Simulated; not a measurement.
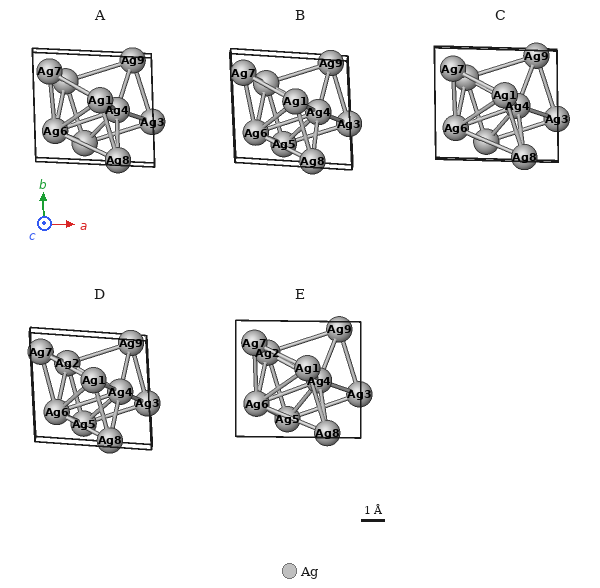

5 geometries from one relaxation of an amorphous cell of composition Ag (coarse preliminary run), in shuffled order. The picture is a ball-and-stick view of the cell of the calculation, seen along the c axis.

Case: atoms packed at random at 1.08 times the crystal's volume.

The calculation used an electronic-structure code, DFT PBE, scalar-relativistic, plane waves, PAW. Settings: plane-wave cutoff 420 eV; k-point mesh 2 × 3 × 2; occupations gaussian; smearing width 0.1 eV; mesh shifted by (0.5, 0, 0.5); no spin polarisation; cell and atoms relaxed; force threshold 0.04 eV/Å; at most 70 steps.

### Order the frames from highest to lowest energy.

E, C, A, B, D. They are steps 0, 1, 2, 3, 5, at +97.0 meV per atom, +60.0 meV per atom, +28.1 meV per atom, +5.9 meV per atom relative to the last. Ag8 moves most relative to the cell: 0.54 Å along [−3 0 −1]. The volume changes by −6.6 %, with a 5.698 → 5.339 Å (−6.3 %), b 5.322 → 5.066 Å (−4.8 %), c 5.826 → 6.281 Å (+7.8 %), α 98.9° → 104.7°, β 83.3° → 82.9°, γ 91.8° → 98.3°. Among the contacts that change: Ag4–Ag7 3.920 → 2.953 Å, Ag2–Ag8 3.901 → 2.952 Å, Ag2–Ag7 3.212 → 4.009 Å, Ag1–Ag4 3.241 → 4.009 Å. After 4 accepted moves (5 points after the start) the energy has fallen by 97.0 meV per atom. Largest force component: 0.19 eV/Å at the start, 0.015 eV/Å at the end. The pressure goes from −1.92 to 0.00 GPa. At 1 point the geometry stayed and the basis and grid were re-selected for the new cell (energy shift of 0.4 meV per atom at most each time).

Limits of the set-up: the k-point mesh may be coarse for a cell with partly filled bands; the periodic images lie only 5.3 Å apart, so the values are limited by the cell's size.

Timing: the PBE cell relaxation behind this (9 atoms in its input) needed 89 s on 2 threads of AMD EPYC (Zen 3), with a peak memory of 0.51 GiB. Launch command: `dft run input.yaml --threads 2 --pin off --max-ram 5120MiB --backend cpu --events-out ev --progress --plain --runs-dir out`. The host was shared, so the time is rough. The program was a development build.
